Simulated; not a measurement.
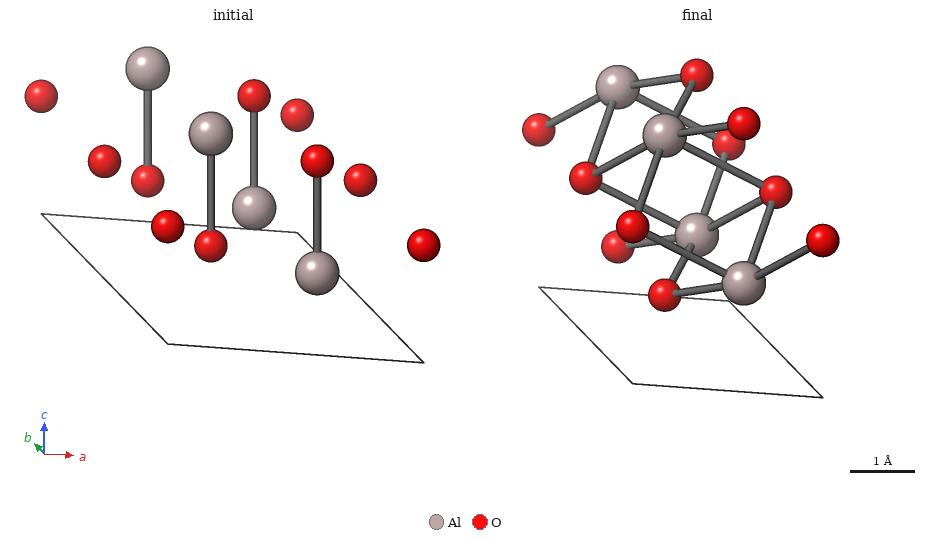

The structure of a free-standing layer of Al2O3 (a generated structure, set up in P-3m1) (coarse preliminary run) before (left) and after (right) a relaxation, at one scale.

The picture is a ball-and-stick view of the 1 × 2 repeat of the cell, outlined in the plane, without the vacuum, seen slightly off an axis.

These are results of an electronic-structure code, DFT PBE, scalar-relativistic, plane waves, PAW, not measurements.

Input file:
```yaml
crystal:
  lattice:
    - [4.222845, 0.0, 0.0]
    - [-2.111422, 3.657091, 0.0]
    - [0.0, 0.0, 16.0]
  atoms:
    - { symbol: Al, position: [0.33333333, 0.66666667, 0.5568963] }
    - { symbol: Al, position: [0.66666667, 0.33333333, 0.4431037] }
    - { symbol: O, position: [0.0, 0.0, 0.5] }
    - { symbol: O, position: [0.33333333, 0.66666667, 0.44238235] }
    - { symbol: O, position: [0.66666667, 0.33333333, 0.55761765] }
  periodic: [true, true, false]
basis:
  ecutwfc: 420
kpoints:
  mp_grid: { grid: [6, 6, 1] }
hamiltonian:
  xc: pbe
scf:
  occupations: { method: gaussian, width: 0.1 }
  lower_state_search: "off"
output:
  forces: true
  stress: true
  eigenvalues: true
relax:
  adjacent_minimum: "off"
  f_tol: 0.04
  max_steps: 70
  cell: { stress_2d_tol: 0.16 }
```

Command:
```bash
dft run input.yaml --threads 1 --pin off --max-ram 2048MiB --backend cpu --events-out ev --progress --plain --runs-dir out
```

> Summarise the run.

The run failed before the relaxation converged. The energy falls by 1589 meV per atom in 6 geometry steps. The largest force component goes from 2.9 to 2 eV/Å. The largest moves, 0.65 Å, are those of O4 and O5. O4 goes along the normal (−c). By element the largest moves are O 0.65 Å, Al 0.13 Å. In the plane the drawn cell goes a 4.223 → 3.136 Å (−25.7 %), b 8.446 → 6.271 Å (−25.7 %). Among the contacts that change: Al1–O4 1.832 → 2.612 Å, Al1–O5 2.438 → 1.887 Å, Al1–O3 2.602 → 2.088 Å. New near contacts form, among them: Al1–O3 (2.60 → 2.09 Å), Al1–O5 (2.44 → 1.89 Å), Al2–O3 (2.60 → 2.09 Å), Al2–O4 (2.44 → 1.89 Å). Near contacts open, among them: Al1–O4 (1.83 → 2.61 Å), Al2–O5 (1.83 → 2.61 Å). The program noted that it reset the height of the cell.

Run time: the PBE cell relaxation behind this (5 atoms in its input) lasted 56 s of wall time on one thread of Intel Xeon Platinum 8259CL (Skylake/Cascade Lake), with a peak memory of 0.64 GiB. The host was shared, so the time is rough. The program was a development build.
